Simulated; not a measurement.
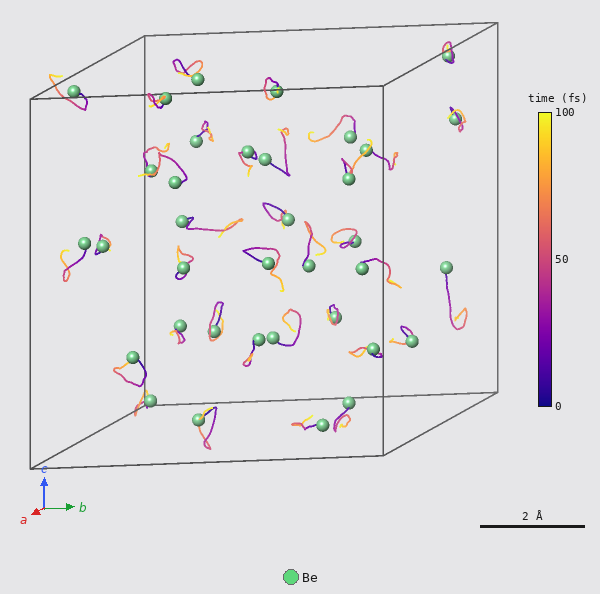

First-principles dynamics of a 36-atom cell of Be, 100 fs long. It starts from the last geometry of an earlier run, with fresh velocities. Lines trace each atom's path, coloured by time; spheres stand at the starting positions. Seen slightly off an axis in the simulation cell.

Theory: DFT PBE, scalar-relativistic, plane waves, PAW. Set-up: plane-wave cutoff 420 eV; k-point mesh 2 × 2 × 2; Fermi-Dirac smearing 0.24 eV; low-accuracy preset; volume 1.05 times that of the reference cell; Langevin thermostat (NVT); set temperature 1680 K; time step 1 fs; friction 0.05 per fs.

> What do the traces tell about the motion?

In the second half of the run the atoms are, in the root-mean-square, this far from where they began (common drift taken out): Be 0.61 Å. The run lasts only 100 fs, too short to tell vibration from diffusion. The mean temperature in the second half is 1888 K (standard deviation 248 K). The potential energy in the second half lies on average 147 meV per atom below the first frame.

Limits of the set-up: the k-point mesh may be coarse for a cell with partly filled bands; the program's low-accuracy preset was used.

The run took 14 min on 1 thread of Arm Neoverse V1, on a shared host, peak memory 0.7 GiB.
